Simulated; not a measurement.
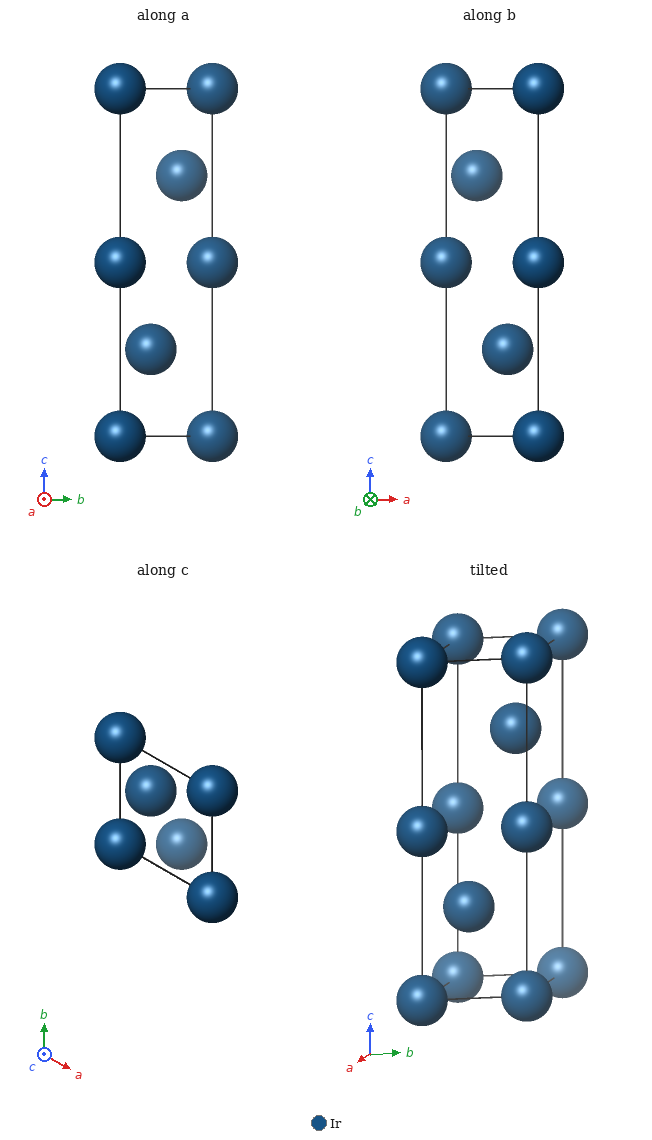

View along the a axis, along the b axis, along the c axis and slightly off an axis, drawn as a spheres-only model. The edges of the conventional unit cell are marked.

Lattice parameters: a = 2.7208 Å, b = 2.7208 Å, c = 8.8770 Å, α = 90.000°, β = 90.000°, γ = 120.000°.

### From the views, write a CIF with its space group and independent sites.

```cif
data_structure
_symmetry_space_group_name_H-M 'P 63/m m c'
_symmetry_Int_Tables_number 194
_cell_length_a 2.7208
_cell_length_b 2.7208
_cell_length_c 8.8770
_cell_angle_alpha 90.000
_cell_angle_beta 90.000
_cell_angle_gamma 120.000
_cell_volume 56.91
loop_
_atom_site_label
_atom_site_type_symbol
_atom_site_symmetry_multiplicity
_atom_site_Wyckoff_symbol
_atom_site_fract_x
_atom_site_fract_y
_atom_site_fract_z
_atom_site_occupancy
Ir1 Ir 2 a 0.0000 0.0000 0.0000 1
Ir2 Ir 2 d 0.3333 0.6667 0.7500 1
```

It goes back to a structure type filled with this element by a generator (whether the element takes this form wasn't checked). A relaxation with the program, DFT r2SCAN, scalar-relativistic, plane waves, PAW gave the geometry drawn.

Run time: the r2SCAN cell relaxation behind this (4 atoms in its input) took 2 min of wall time on one thread (processor not recorded). The program was a development build.
